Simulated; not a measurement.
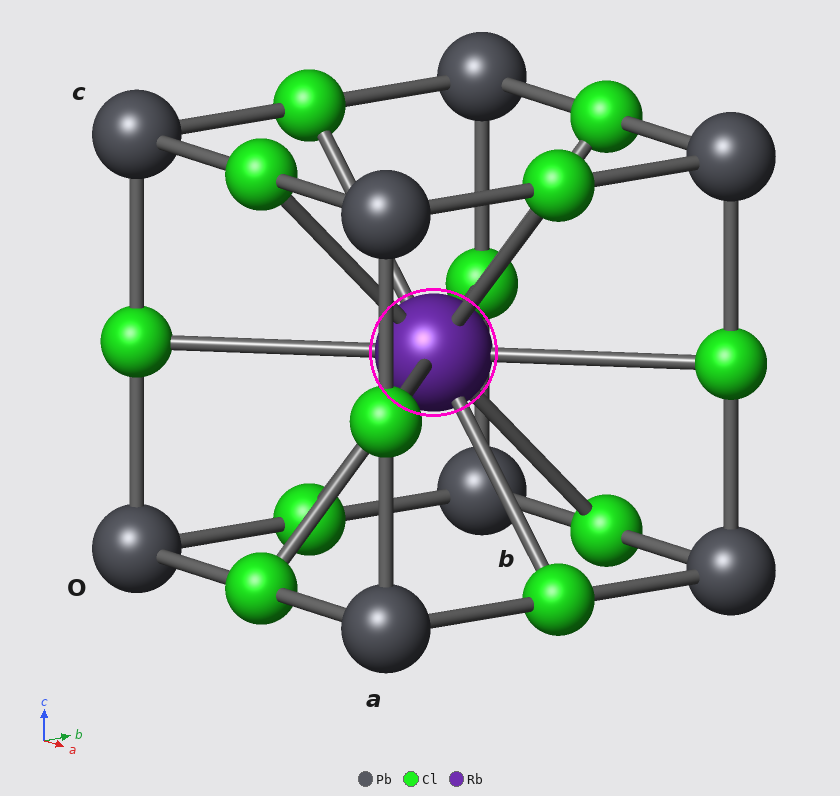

For RbPbCl3, the end point of a relaxation with the program, DFT, PAW plane waves, pbe; the starting structure was generated, so it need not be a known form of this composition: one unit cell; the ringed atoms, with their copies on corners, edges and faces, form one crystallographic orbit. Geometry calculated from the standardised cell; symmetry tolerance 0.002 Å.

a = 5.708 Å, b = 5.708 Å, c = 5.708 Å, α = 90.00°, β = 90.00°, γ = 90.00°; space group No. 221, Pm-3m.

> Which Wyckoff position do the ringed atoms fill?

Rb on 1b, site symmetry m-3m: 48 operations a cell over 48 that keep the site give 1 atom, with 0 free parameters.

> List their coordinates.

(1/2, 1/2, 1/2).

Cost: the run behind this (5 atoms in its input) took 19 s of wall time on 2 threads of Arm Neoverse V2. The host was shared, so the time is rough. The program was a development build.
